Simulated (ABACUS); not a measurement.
# Run report: B, tune calculation (part 2 of 2)

B (1 atom in the cell); Kohn-Sham DFT of a periodic cell, RPBE, PseudoDojo NC SR 0.5 PBE standard, no spin polarisation (ABACUS 3.10.1); cutoff 1360.57 eV, 10×10×10 k-mesh, marzari-vanderbilt of 0.1 eV. The structure was built on a prototype by a generator; it need not be a known phase. It belongs to a series of runs on one base structure; here: mixing_gg0: 1.5.

Geometry of the input (Å; fractional positions):
```
1.8937  0.0233  -0.0126
0.0233  1.8566  0.0042
-0.0126  0.0042  1.9062
B  0.4503  0.4960  0.4492
```

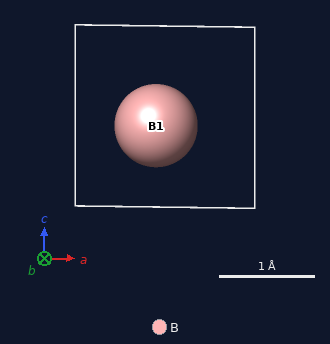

The structure as given in the input (ball-and-stick view of the cell of the calculation, along the b axis; atoms are numbered from 1 in the order of the input).

**The program's output, continued**
```
 SETUP EXTENDED REAL SPACE GRID FOR GRID INTEGRATION
                          real space grid = [ 24, 24, 24 ]
                 big cell numbers in grid = [ 8, 8, 8 ]
             meshcell numbers in big cell = [ 3, 3, 3 ]
                        extended fft grid = [ 16, 16, 16 ]
                dimension of extened grid = [ 41, 41, 41 ]
                            UnitCellTotal = 216
              Atom number in sub-FFT-grid = 1
    Local orbitals number in sub-FFT-grid = 13
                                ParaV.nnr = 16709
                                 init_chg = atomic

 LCAO ALGORITHM --------------- ION=   1  ELEC=   1--------------------------------

 Density error is 0.0453857416131
----------------------------------------------------------
     Energy           Rydberg                 eV
----------------------------------------------------------
 E_KohnSham     -5.7991914741        -78.9020478410
 E_Harris       -5.7939500418        -78.8307344961
 E_Fermi        0.7592670064         10.3303575909
----------------------------------------------------------

 LCAO ALGORITHM --------------- ION=   1  ELEC=   2--------------------------------

 Density error is 0.0160146723468
----------------------------------------------------------
     Energy           Rydberg                 eV
----------------------------------------------------------
 E_KohnSham     -5.7992033033        -78.9022087857
 E_Harris       -5.7971165248        -78.8738167074
 E_Fermi        0.7639897277         10.3946135100
----------------------------------------------------------

 LCAO ALGORITHM --------------- ION=   1  ELEC=   3--------------------------------

 Density error is 0.000934557793393
----------------------------------------------------------
     Energy           Rydberg                 eV
----------------------------------------------------------
 E_KohnSham     -5.7992125117        -78.9023340722
 E_Harris       -5.7991178023        -78.9010454841
 E_Fermi        0.7666020243         10.4301556290
----------------------------------------------------------

 LCAO ALGORITHM --------------- ION=   1  ELEC=   4--------------------------------

 Density error is 4.53388274241e-05
----------------------------------------------------------
     Energy           Rydberg                 eV
----------------------------------------------------------
 E_KohnSham     -5.7992125227        -78.9023342218
 E_Harris       -5.7992148985        -78.9023665460
 E_Fermi        0.7666727731         10.4311182153
----------------------------------------------------------

 LCAO ALGORITHM --------------- ION=   1  ELEC=   5--------------------------------

 Density error is 7.90711993779e-06
----------------------------------------------------------
     Energy           Rydberg                 eV
----------------------------------------------------------
 E_KohnSham     -5.7992125229        -78.9023342241
 E_Harris       -5.7992112075        -78.9023163277
 E_Fermi        0.7666642774         10.4310026255
----------------------------------------------------------

 LCAO ALGORITHM --------------- ION=   1  ELEC=   6--------------------------------

 Density error is 4.5711295727e-07
----------------------------------------------------------
     Energy           Rydberg                 eV
----------------------------------------------------------
 E_KohnSham     -5.7992125228        -78.9023342234
 E_Harris       -5.7992124647        -78.9023334332
 E_Fermi        0.7666645196         10.4310059210
----------------------------------------------------------

 LCAO ALGORITHM --------------- ION=   1  ELEC=   7--------------------------------

 Density error is 1.38354854135e-08
----------------------------------------------------------
     Energy           Rydberg                 eV
----------------------------------------------------------
 E_KohnSham     -5.7992125227        -78.9023342222
 E_KS(sigma->0) -5.7992205460        -78.9024433840
 E_Harris       -5.7992125245        -78.9023342460
 E_band         1.0018038400         13.6302405019
 E_one_elec     3.7008257395         50.3523173617
 E_Hartree      0.0730150494         0.9934207118
 E_xc           -2.4063682729        -32.7403199982
 E_Ewald        -7.1667010852        -97.5079706211
 E_entropy(-TS) 0.0000160465         0.0002183236
 E_descf        0.0000000000         0.0000000000
 E_exx          0.0000000000         0.0000000000
 E_Fermi        0.7666646065         10.4310071031
----------------------------------------------------------

 charge density convergence is achieved
 final etot is -78.902334222 eV
 EFERMI = 10.431007103 eV

 STATE ENERGY(eV) AND OCCUPATIONS    NSPIN == 1
 1/504 kpoint (Cartesian) = 0.0000 0.0000 0.0000 (185 pws)
       1       -5.20750     0.00200000
       2        23.3992        0.00000
       3        23.7979        0.00000
       4        24.9814        0.00000
       5        34.1436        0.00000
       6        35.1531        0.00000

 2/504 kpoint (Cartesian) = 0.052818 -0.00066436 0.00035086 (187 pws)
       1       -4.98144     0.00400000
       2        21.0274        0.00000
       3        23.6786        0.00000
       4        25.2315        0.00000
       5        35.0866        0.00000
       6        38.5785        0.00000

 3/504 kpoint (Cartesian) = 0.10564 -0.0013287 0.00070172 (191 pws)
       1       -3.98758     0.00400000
       2        15.9817        0.00000
       3        24.4569        0.00000
       4        25.9846        0.00000
       5        36.3589        0.00000
       6        45.5610        0.00000

 4/504 kpoint (Cartesian) = 0.15845 -0.0019931 0.0010526 (194 pws)
       1       -2.31060     0.00400000
       2        11.1934        0.00000
       3        25.5908        0.00000
       4        27.0701        0.00000
       5        38.3893        0.00000
       6        47.5166        0.00000

 5/504 kpoint (Cartesian) = 0.21127 -0.0026575 0.0014034 (193 pws)
       1    -0.00126078     0.00400000
       2        6.99885     0.00400000
       3        26.7043        0.00000
       4        28.1224        0.00000
       5        40.7263        0.00000
       6        45.8450        0.00000

 6/504 kpoint (Cartesian) = 0.26409 -0.0033218 0.0017543 (193 pws)
       1        2.17542     0.00200000
       2        4.19499     0.00200000
       3        27.1980        0.00000
       4        28.5836        0.00000
       5        41.8982        0.00000
       6        44.7715        0.00000

[... levels at 498 further k points ...]

 correction force for each atom along direction 1 is -5.10358e-07
 correction force for each atom along direction 2 is 3.16536e-06
 correction force for each atom along direction 3 is 1.07876e-05
------------------------------------------------------------------------------------------
 TOTAL-FORCE (eV/Angstrom)
------------------------------------------------------------------------------------------
                        B1         0.0000000000         0.0000000000         0.0000000000
------------------------------------------------------------------------------------------

----------------------------------------------------------------
 TOTAL-STRESS (KBAR)
----------------------------------------------------------------
       -31.2583629238        49.4380583322       -15.9168379222
        49.4380583322        73.2298703720        10.6066572945
       -15.9168379222        10.6066572945       -53.0038649657
----------------------------------------------------------------
 TOTAL-PRESSURE: -3.677453 KBAR

 --------------------------------------------
 !FINAL_ETOT_IS -78.9023342221909019 eV
 --------------------------------------------
```

**Standard output**
```
ABACUS v3.10.1

               Atomic-orbital Based Ab-initio Computation at UStc                    ,Local thread limit: 48

 dft_functional readin is: GGA_X_RPBE+GGA_C_PBE
 dft_functional in pseudopot file is: PBE
 Please make sure this is what you need
 UNIFORM GRID DIM        : 24 * 24 * 24
 UNIFORM GRID DIM(BIG)   : 8 * 8 * 8
func,idGGA_X_RPBE 117
func,idGGA_C_PBE 130
 ---------------------------------------------------------
 Self-consistent calculations for electrons
 ---------------------------------------------------------
 SPIN    KPOINTS         PROCESSORS  THREADS     NBASE
 1       504             4           4           13
 ---------------------------------------------------------
 Use Systematically Improvable Atomic bases
 ---------------------------------------------------------
 ELEMENT ORBITALS        NBASE       NATOM       XC
 B       2s2p1d-7au      13          1
 ---------------------------------------------------------
 Initial plane wave basis and FFT box
 ---------------------------------------------------------
 -------------------------------------------
 SELF-CONSISTENT :
 -------------------------------------------
 START CHARGE      : atomic
 ITER       ETOT/eV          EDIFF/eV         DRHO
 GE1     -7.89020478e+01   0.00000000e+00   4.5386e-02
 GE2     -7.89022088e+01  -1.60944749e-04   1.6015e-02
 GE3     -7.89023341e+01  -1.25286446e-04   9.3456e-04
 GE4     -7.89023342e+01  -1.49627211e-07   4.5339e-05
 GE5     -7.89023342e+01  -2.29789975e-09   7.9071e-06
 GE6     -7.89023342e+01   6.65711306e-10   4.5711e-07
 GE7     -7.89023342e+01   1.24192638e-09   1.3835e-08
----------------------------------------------------------------
 TOTAL-STRESS (KBAR)
----------------------------------------------------------------
       -31.2583629238        49.4380583322       -15.9168379222
        49.4380583322        73.2298703720        10.6066572945
       -15.9168379222        10.6066572945       -53.0038649657
----------------------------------------------------------------
 TOTAL-PRESSURE: -3.677453 KBAR
```

**Results in brief**

- outcome: converged
- space group (tolerance 0.01 Å): P-1 (2)
- electrons treated: 3
- free energy: −78.9023 eV
- Fermi energy of the self-consistent step: 10.431 eV
- gap on the k-point mesh: none (metallic)
- pressure: −0.37 GPa
- largest force (length of the vector): under 0.001 eV/Å
- hardware: 4 threads of Intel Xeon @ 2.50GHz (Skylake/Cascade Lake), 12 GiB of memory available, shared host

**Notes**

Points of doubt noted for this run: home made orbitals.
